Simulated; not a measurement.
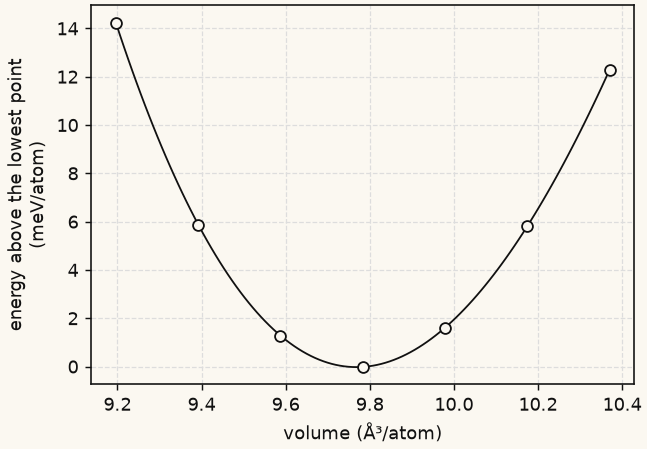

The plot gives the computed energy above the lowest point against volume.

Calculation (development build): equation of state of a cubic crystal from periodic Kohn-Sham density functional theory without spin, third-order Birch-Murnaghan fit to the free energies; pressure corrected for the finite basis. Level: PBE.

Q: For which of these solids was it computed?
A. SO₃, Pm-3m (No. 221)
B. Ag, Fm-3m (No. 225)
C. H₂O₃, Pn-3m (No. 224)

A: A, SO₃: energy above the lowest point from 0.0 meV/atom to 14.2 meV/atom, V0 9.768 Å³/atom, B0 120 GPa. The others give: H₂O₃, energy above the lowest point from 0.0 meV/atom to 12.3 meV/atom, V0 6.188 Å³/atom, B0 156 GPa; Ag, energy above the lowest point from 0.0 meV/atom to 15.4 meV/atom, V0 17.86 Å³/atom, B0 90.1 GPa.

For H₂O₃, limits of the calculation: cubic model structure, not the ambient form.

For SO₃, limits of the calculation: cubic model structure, not the ambient form.
